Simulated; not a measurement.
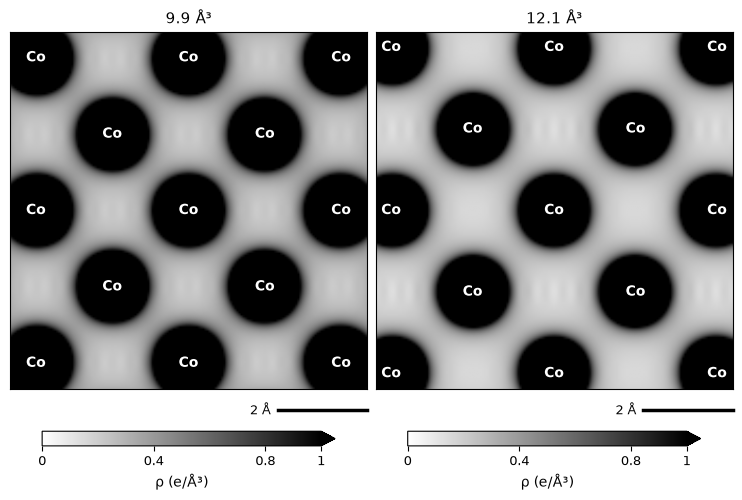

Co. The valence electron density of cells scaled evenly to different volumes (given per atom above each panel), on the (11̄0) plane of each (indices in the axes of the cell below), at one length scale and on one colour scale.

A generated structure, not necessarily the stable one; spin-polarised.

These are results of DFT, BLYP, plane waves (420 eV) with PAW, scalar-relativistic, not measurements.

The largest cell:

```
Co
1.0
     2.57474    0.00000    0.00000
     0.00000    2.57474    0.00000
     0.00000    0.00000    3.63728
Co
2
Direct
  0.00000 0.00000 0.00000
  0.50000 0.50000 0.50000
```

| volume (Å³/atom) | Co–Co contact in the plane (Å) | ρ at its midpoint (e/Å³) | pressure (GPa) | largest moment (μB) | 
| --- | --- | --- | --- | --- |
| 9.90 | 2.410 | 0.386 | 36.4 | 1.60 | 
| 10.76 | 2.478 | ? | ? | ? | 
| 12.06 | 2.573 | 0.288 | −8.7 | 1.78 | 

What values belong in the row with question marks?

Over the known rows ln ρ falls by 1.80 per Å of Co–Co distance (the line through the two), which gives 0.342 e/Å³ at 2.478 Å; the calculation gives 0.340 e/Å³. For the pressure, a straight line in volume between the neighbouring rows gives 18.4 GPa; the calculation gives 12.1, lower because pressure rises ever faster on compression. For the largest moment, a straight line in volume between the neighbouring rows gives 1.67 μB; the calculation gives 1.66.

Cost: 3 timed runs behind this (BLYP equation of state; inputs of 2 atoms) took 12 to 19 s of wall time each, on 2 threads (processor not recorded). The program was a development build.
